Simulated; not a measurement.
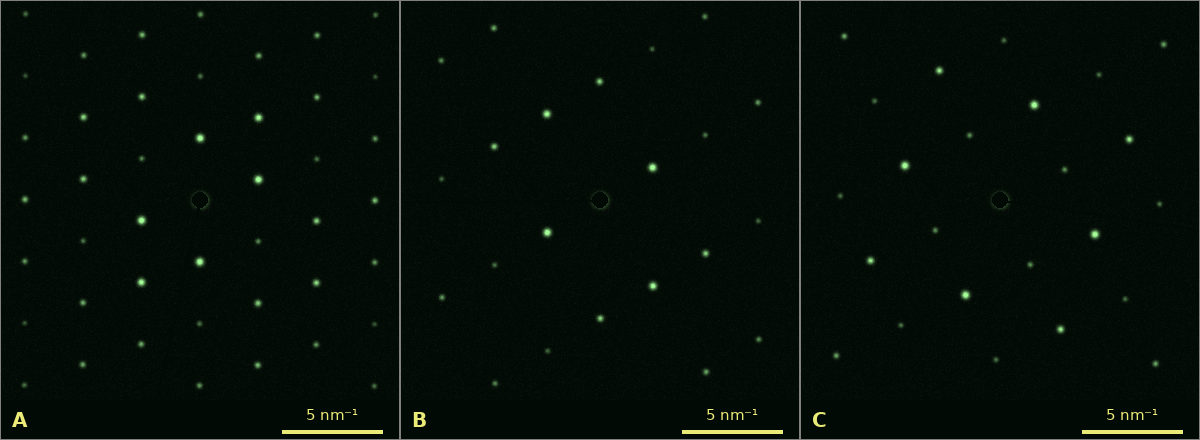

Kinematic zone-axis patterns, calculated for 120 keV electrons with B = 0.5 Å².

All three come from SiGe, space group F-43m (No. 216), a = 5.60 Å. Structure: the end point of a relaxation with DFT PBE, scalar-relativistic, plane waves, PAW; the starting structure was generated, so it need not be a known form of this composition.

**Assign the zone axes [001], [110], [211] to A, B and C.**

A is [110]: centred rectangular net of -1 1 -1 at d = 3.23 Å and -1 1 1 at d = 3.23 Å, at 70.5°. B is [211]: rectangular net of -1 1 1 at d = 3.23 Å and 0 -2 2 at d = 1.98 Å, at 90.0°. C is [001]: square net of 2 0 0 at d = 2.80 Å and 0 2 0 at d = 2.80 Å, at 90.0°.

A run of the PBE cell relaxation behind this (6 atoms in its input) took 2.4 min of wall time on one thread of Arm Neoverse V1, with a peak memory of 0.5 GiB. The host was shared with other jobs. The program was a development build.
